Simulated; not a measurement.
Geometry relaxation, with input and output: SrTiO3

The run: geometry relaxation of SrTiO3 (5 atoms in the cell). Method and program: DFT PBE, scalar-relativistic, plane waves, PAW, no spin polarisation.

The structure was made by a generator, so it may or may not be a known phase.

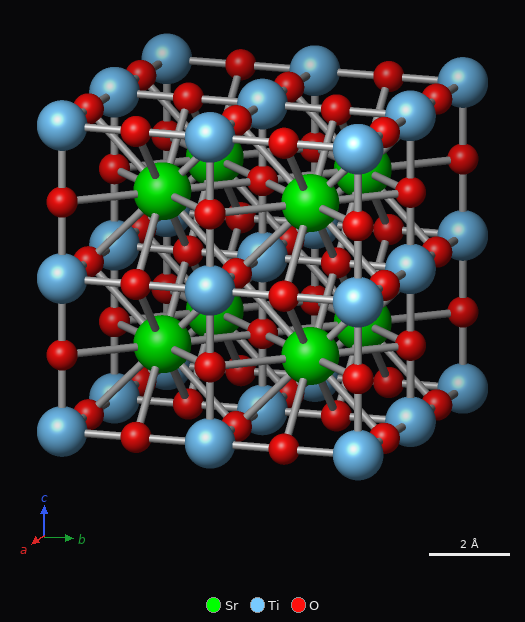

The input geometry (ball-and-stick view of the cell of the calculation, repeated 2 × 2 × 2, seen slightly off an axis). An atom can appear more than once, as a periodic image.

Input:
```yaml
crystal:
  lattice:
    - [3.9368288644, 0.0, 0.0]
    - [0.0, 3.9368288644, 0.0]
    - [0.0, 0.0, 3.9368288644]
  atoms:
    - { symbol: Sr, position: [0.5, 0.5, 0.5] }
    - { symbol: Ti, position: [0.0, 0.0, 0.0] }
    - { symbol: O, position: [0.0, 0.0, 0.5] }
    - { symbol: O, position: [0.0, 0.5, 0.0] }
    - { symbol: O, position: [0.5, 0.0, 0.0] }
basis:
  ecutwfc: 420
kpoints:
  mp_grid: { grid: [8, 8, 8] }
hamiltonian:
  xc: pbe
scf:
  occupations: { method: gaussian, width: 0.02 }
output:
  forces: true
  stress: true
  eigenvalues: true
  write_density: true
  write_potential: true
  elf: true
  volumetric_format: npy
relax:
  adjacent_minimum: "off"
  f_tol: 0.01
  max_steps: 80
  cell: { stress_tol: 0.05 }
```

Hardware: 1 thread of Arm Neoverse V1, 24 GiB of memory available, shared host.

Launched with:
```bash
dft run input.yaml --threads 1 --pin off --max-ram 2560MiB --backend cpu --events-out ev --progress --plain --runs-dir out
```

Output:
```
Engine: dft, aarch64-unknown-linux-gnu
Pseudopotentials: kind: paw
Pseudopotential: Sr, paw, valence charge 10, recommended cutoff 420 eV (normal), Sr.paw
Pseudopotential: Ti, paw, valence charge 12, recommended cutoff 420 eV (normal), Ti.paw
Pseudopotential: O, paw, valence charge 6, recommended cutoff 420 eV (normal), O.paw
Functional definition: PBE
  parameter kappa = 0.804
  parameter beta = 0.06672455060314922
  exchange = pbe_x(kappa = kappa, mu = beta*pi^2/3)
  correlation = pbe_c(beta = beta)
Crystal: 5 atoms, lattice volume = 61.015 Å³
Basis set: ecut = 420 eV, 1213 PW (Γ), exchange–correlation on 54×54×54 points (8 copies of the dense FFT grid, shifted against one another)
Bands: 25, of which v1, the nominal top of the filled ones, is band 20 counted from 1 (19 counted from 0)
Symmetry: 48 space group operations
Space group: Pm-3m (ITA 221), of the structure as read, at distance tolerance 3.9e-5 Å
k-points: 35 of 512
Non-local potential: Sr, projectors of the file, l = 0: 3, l = 1: 2, l = 2: 2
Non-local potential: Ti, projectors of the file, l = 0: 3, l = 1: 2, l = 2: 3, l = 3: 1
Non-local potential: O, projectors of the file, l = 0: 2, l = 1: 2, l = 2: 1
PAW form: soft (Blöchl's): semilocal exchange-correlation on the pseudo side does not see the compensation charge
PAW one-centre angular grid: Sr, 110 points (default); XC on 64 Gauss nodes
PAW one-centre angular grid: Ti, 590 points (default); XC on 64 Gauss nodes
PAW one-centre angular grid: O, 110 points (default); XC on 64 Gauss nodes
Initial density: superposition of atomic densities (neutral atoms: chi_scale 0, normalization atom), corrected by the library's trained network
Initial wavefunctions: pseudopotential atomic-orbital guess
Functional: x = pbe(κ = 0.804, μ = 0.2195149727645171), c = pbe(β = 0.06672455060314922)
SCF iter   1: F=—  HF=-7754.484293 eV  |F-HF|=—  |Δ(HF+E_count)|=         —  Δρ=2.02e-3  dr2=1.54e-3  ethr=1.77e-3  ⟨swp⟩=7.7  Hψ=4708  notcnv=0
preconditioner: auto → Resta (q_TF=auto, 2.543 Å⁻¹)  ε∞=5.6  [insulator: Δε(μ)=1.821 eV  Ē_g=12.078 eV  σ=0.020 eV  W_gap=1.00  n_scr=18 (ndim 8)  ℏωp=26.0 eV  f_vac=0.001  D(μ)=0.00/eV (n_scr^D=0)  ε∞_Penn≈5.6]
SCF iter   2: F=—  HF=-7754.486607 eV  |F-HF|=—  |Δ(HF+E_count)|=   2.31e-3  Δρ=9.31e-4  dr2=2.49e-4  ethr=3.84e-6  ⟨swp⟩=3.2  Hψ=1947  notcnv=0  defer=17
SCF iter   3: F=—  HF=-7754.486734 eV  |F-HF|=—  |Δ(HF+E_count)|=   1.27e-4  Δρ=1.94e-4  dr2=1.95e-5  ethr=6.22e-7  ⟨swp⟩=2.4  Hψ=1175  notcnv=0  defer=20
SCF iter   4: F=—  HF=-7754.487412 eV  |F-HF|=—  |Δ(HF+E_count)|=   6.78e-4  Δρ=4.23e-5  dr2=1.34e-6  ethr=4.87e-8  ⟨swp⟩=2.0  Hψ=1483  notcnv=0  defer=20
SCF iter   5: F=—  HF=-7754.487412 eV  |F-HF|=—  |Δ(HF+E_count)|=   1.01e-7  Δρ=1.66e-5  dr2=3.48e-7  ethr=3.35e-9  ⟨swp⟩=2.1  Hψ=1163  notcnv=0  defer=20
SCF iter   6: F=-7754.487412 eV  HF=-7754.487412 eV  |F-HF|=2.26e-8  |Δ(HF+E_count)|=   6.52e-8  Δρ=5.34e-6  dr2=3.21e-8  ethr=2.50e-10  ⟨swp⟩=12.9  Hψ=6543  notcnv=0
SCF 1 converged in 6 iterations: F = -7754.487412 eV  dr2 = 3.21e-8
  greatest PAW one-centre occupation: 0.999 electrons in one spin orbital (limit 2), on the Ti atom at site 1 (counted from 0), in its partial waves of l = 0
relax step   1: F+E_penalty+E_count = -7754.48741207 eV  Δ(F+E_penalty+E_count) = +0.000e0 eV  max|allowed force component| = 2.186e-29 eV/Å  Δτ_max = 0.0000 Å  P = -0.048 GPa  Ω = 61.015 Å³  (6 SCF iters, dr2 threshold 1.00e-7 eV, accepted)
Initial density: handed on by an earlier stage of this run
Initial wavefunctions: pseudopotential atomic-orbital guess (no wavefunctions were taken with the density)
iter 1 solved again at ethr=3.90e-7 eV; its pass at ethr=3.10e-3 eV (dr2=1.56e-4 eV) is discarded
SCF iter   1: F=—  HF=-7754.486739 eV  |F-HF|=—  |Δ(HF+E_count)|=         —  Δρ=3.30e-5  dr2=4.49e-7  ethr=3.90e-7  ⟨swp⟩=3.8  Hψ=7064  notcnv=0
preconditioner: auto → Resta (q_TF=auto, 2.543 Å⁻¹)  ε∞=5.6  [insulator: Δε(μ)=1.841 eV  Ē_g=12.098 eV  σ=0.020 eV  W_gap=1.00  n_scr=18 (ndim 8)  ℏωp=26.0 eV  f_vac=0.000  D(μ)=0.00/eV (n_scr^D=0)  ε∞_Penn≈5.6]
SCF iter   2: F=—  HF=-7754.487412 eV  |F-HF|=—  |Δ(HF+E_count)|=   6.74e-4  Δρ=1.32e-5  dr2=6.47e-8  ethr=1.12e-9  ⟨swp⟩=2.9  Hψ=1772  notcnv=0
SCF iter   3: F=—  HF=-7754.487412 eV  |F-HF|=—  |Δ(HF+E_count)|=   3.15e-9  Δρ=8.18e-6  dr2=2.33e-8  ethr=1.62e-10  ⟨swp⟩=1.5  Hψ=926  notcnv=0
SCF iter   4: F=—  HF=-7754.487412 eV  |F-HF|=—  |Δ(HF+E_count)|=  5.19e-10  Δρ=1.31e-6  dr2=1.01e-9  ethr=5.82e-11  ⟨swp⟩=2.3  Hψ=1264  notcnv=0
SCF iter   5: F=—  HF=-7754.487412 eV  |F-HF|=—  |Δ(HF+E_count)|=  7.91e-11  Δρ=1.04e-6  dr2=3.29e-10  ethr=2.53e-12  ⟨swp⟩=2.7  Hψ=1766  notcnv=0
SCF iter   6: F=—  HF=-7754.487412 eV  |F-HF|=—  |Δ(HF+E_count)|=  3.91e-11  Δρ=5.86e-7  dr2=1.18e-10  ethr=1.00e-12  ⟨swp⟩=1.0  Hψ=875  notcnv=0
SCF iter   7: F=-7754.487412 eV  HF=-7754.487412 eV  |F-HF|=2.27e-11  |Δ(HF+E_count)|=  4.55e-12  Δρ=3.56e-7  dr2=4.50e-11  ethr=1.00e-12  ⟨swp⟩=5.7  Hψ=3763  notcnv=0
SCF 2 converged in 7 iterations: F = -7754.487412 eV  dr2 = 4.50e-11
relax step   2: F+E_penalty+E_count = -7754.48741208 eV  Δ(F+E_penalty+E_count) = -1.432e-8 eV  max|allowed force component| = 4.825e-30 eV/Å  Δτ_max = 0.0000 Å  P = -0.047 GPa  Ω = 61.015 Å³  stress off target by 4.73e-2 GPa  SCF on the basis re-selected at this cell (its energy is not comparable with the rows above)  (7 SCF iters)
```

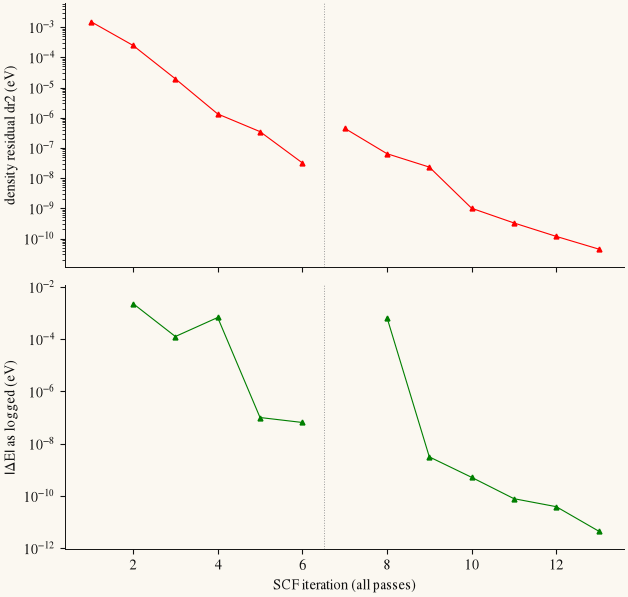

Convergence of the self-consistent field: density residual dr2 and size of the energy change against the SCF iteration. The dotted lines part the SCF passes of the relaxation: geometry steps, rejected trials and re-solves on a re-selected basis. The passes take 6 and 7 iterations.

```
basis re-selected at this cell: Δ(F+E_penalty+E_count) = -1.432e-8 eV, ΔP = +0.000 GPa vs the last step (what re-selecting the basis moved, of the pressure what is left beyond the Pulay correction that the steps carried, after the strain that the cell walked since its last selection, with what the two solves' SCF thresholds leave and, on support functions, any second-order correction that the steps lacked; it is no measure of the basis error at this ecutwfc). This SCF's stress stands 4.73e-2 GPa from its target on what of the cell is left free (relax.cell.stress_tol is 5.00e-2 GPa) and its largest allowed force component is 4.83e-30 eV/Å (relax.f_tol is 1.00e-2 eV/Å): within both
SCF converged after 7 iterations
Free energy (F): -7754.487412 eV
Harris-Foulkes:  -7754.487412 eV  (|F-HF|=2.27e-11)
Internal energy: -7754.487412 eV  (E = F + TS)
E sigma→0 (E₀):  -7754.487412 eV
Fermi energy:    10.575517 eV
--- Per-component energies (eV) ---
  E_band       = -218.433433
  E_kinetic    = 1045.720065
  E_local      = -2414.998444  (includes V_loc(G=0)·N_el)
  E_nonlocal   = 347.831484
  E_hartree    = 844.197965
  E_xc         = -495.942637
  E_vxc        = -571.526206  (∫ρ·V_xc dr)
  E_paw        = -4213.376967  (= ΣΔE_a)
  E_vpaw       = -313.863714  (= ΣTr[D̂ρ^β])
  E_aug_tail   = 0.007476  (compensation charges beyond the density's cutoff)
  E_ewald      = -2867.926354
  E_smearing   = -0.000000  (= −TS)
  E_closure    = 0.000000  (closes the sum)
  Σ components = -7754.487412   (vs F -7754.487412, Δ=0.00e0)
--- Forces (eV/Å), atoms counted from 1 ---
  atom   1  Sr     0.00000000     0.00000000     0.00000000
  atom   2  Ti    -0.00000000     0.00000000     0.00000000
  atom   3  O      0.00000000     0.00000000     0.00000000
  atom   4  O      0.00000000     0.00000000    -0.00000000
  atom   5  O      0.00000000    -0.00000000     0.00000000
  max |Σ_I F_I| component: 2.35e-29 eV/Å
--- Stress (GPa, compression-positive) ---
       -0.047339       0.000000       0.000000
       -0.000000      -0.047339       0.000000
        0.000000       0.000000      -0.047339
  P = ⅓ Tr σ = -0.0473 GPa (-0.473 kbar)
--- Band table (eV; the first three rows and the last of 35) ---
  k-point 0: bands = ["-46.8391", "-23.1350", "-23.0841", "-23.0841", "-23.0841", "-7.6746", "-6.7121", "-6.7121", "-5.1224", "-5.1224", "-5.1224", "6.8632", "6.8632", "6.8632", "8.5236", "8.5236", "8.5236", "9.2962", "9.2962", "9.2962", "11.4961", "11.4961", "11.4961", "13.8307", "13.8307"]
  k-point 1: bands = ["-46.8390", "-23.1565", "-23.0837", "-23.0837", "-23.0687", "-7.6787", "-6.7194", "-6.7068", "-5.1162", "-5.1162", "-5.0230", "6.6656", "6.8559", "6.8559", "8.3281", "8.3281", "8.3938", "8.8355", "9.2013", "9.2013", "11.5179", "11.8316", "11.8316", "13.8329", "14.2830"]
  k-point 2: bands = ["-46.8386", "-23.1928", "-23.0827", "-23.0827", "-23.0471", "-7.7347", "-6.6939", "-6.6515", "-5.1010", "-5.1010", "-4.8152", "6.1699", "6.8446", "6.8446", "7.9048", "7.9048", "8.0166", "8.1089", "9.0622", "9.0622", "11.5717", "12.5099", "12.5099", "13.8368", "15.0962"]
  k-point 34: bands = ["-46.8358", "-23.1412", "-23.1412", "-23.1412", "-23.0808", "-6.3901", "-6.3901", "-6.3901", "-5.3641", "-5.3641", "-5.3641", "5.0844", "5.5829", "5.5829", "6.0024", "6.0024", "6.0024", "9.6549", "9.6549", "9.6549", "13.9909", "13.9909", "13.9909", "16.5372", "16.5372"]
--- Relaxed structure (1 steps of the walk, 1 accepted, 1 SCFs on fresh bases) ---
  F+E_penalty+E_count = -7754.48741208 eV   max|allowed force component| = 4.825e-30 eV/Å   (the final SCF, on the basis selected at the relaxed cell)
  cell:  # Å, volume = 61.0154 Å³
    - [3.9368288644, 0.0, 0.0]
    - [0.0, 3.9368288644, 0.0]
    - [0.0, 0.0, 3.9368288644]
  atoms:
    - { symbol: Sr, position: [0.5, 0.5, 0.5] }
    - { symbol: Ti, position: [0.0, 0.0, 0.0] }
    - { symbol: O, position: [0.0, 0.0, 0.5] }
    - { symbol: O, position: [0.0, 0.5, 0.0] }
    - { symbol: O, position: [0.5, 0.0, 0.0] }
```

Trajectory as extended XYZ (Å, eV, eV/Å), 2 frames, from step=1 to step=2:
```
5
Lattice="3.9368 0.0000 0.0000 0.0000 3.9368 0.0000 0.0000 0.0000 3.9368" Properties=species:S:1:pos:R:3:forces:R:3 step=1 energy=-7754.48741 pressure_GPa=-0.05
Sr    1.9684    1.9684    1.9684    0.0000   0.0000   0.0000
Ti    0.0000    0.0000    0.0000    0.0000   0.0000   0.0000
O     0.0000    0.0000    1.9684    0.0000   0.0000   0.0000
O     0.0000    1.9684    0.0000    0.0000   0.0000   0.0000
O     1.9684    0.0000    0.0000    0.0000   0.0000   0.0000
5
Lattice="3.9368 0.0000 0.0000 0.0000 3.9368 0.0000 0.0000 0.0000 3.9368" Properties=species:S:1:pos:R:3:forces:R:3 step=2 energy=-7754.48741 pressure_GPa=-0.05
Sr    1.9684    1.9684    1.9684    0.0000   0.0000   0.0000
Ti    0.0000    0.0000    0.0000    0.0000   0.0000   0.0000
O     0.0000    0.0000    1.9684    0.0000   0.0000   0.0000
O     0.0000    1.9684    0.0000    0.0000   0.0000   0.0000
O     1.9684    0.0000    0.0000    0.0000   0.0000   0.0000
```

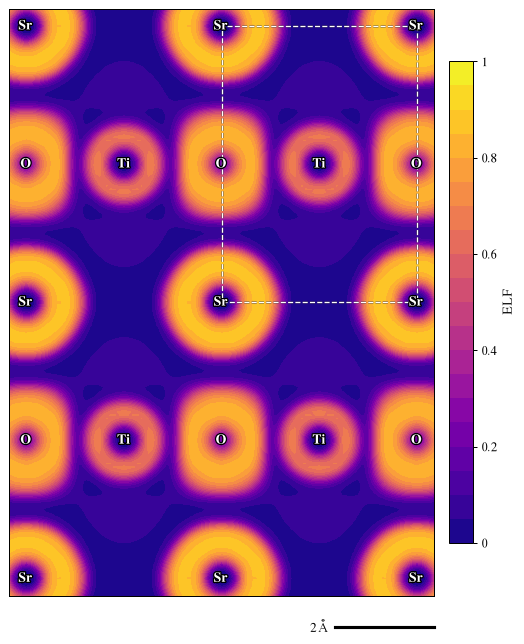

Electron localisation function on the (110) plane of the conventional cell. The section cuts through Sr, Ti and O sites. Ti–O (1.97 Å): the ELF is about 0.20 at the midpoint. The strong features right at Sr and Ti lie inside the PAW spheres (semicore, d or f shells) and say nothing about bonding. The plotted fields are those of the smooth pseudo-waves, so they aren't physical inside the PAW spheres.

Key numbers:

- outcome: converged
- space group (tolerance 0.01 Å): Pm-3m (221)
- electrons treated: 40
- free energy: −7754.4874 eV
- Fermi energy: 10.576 eV
- gap on the k-point mesh: 1.84 eV
- pressure: −0.05 GPa
- final volume: 61.02 Å³
- largest force (length of the vector) at the end: under 0.001 eV/Å
- final cell: a = 3.937 Å, b = 3.937 Å, c = 3.937 Å, α = 90.00°, β = 90.00°, γ = 90.00°
- wall time: 8.6 s
- peak memory: 0.36 GiB
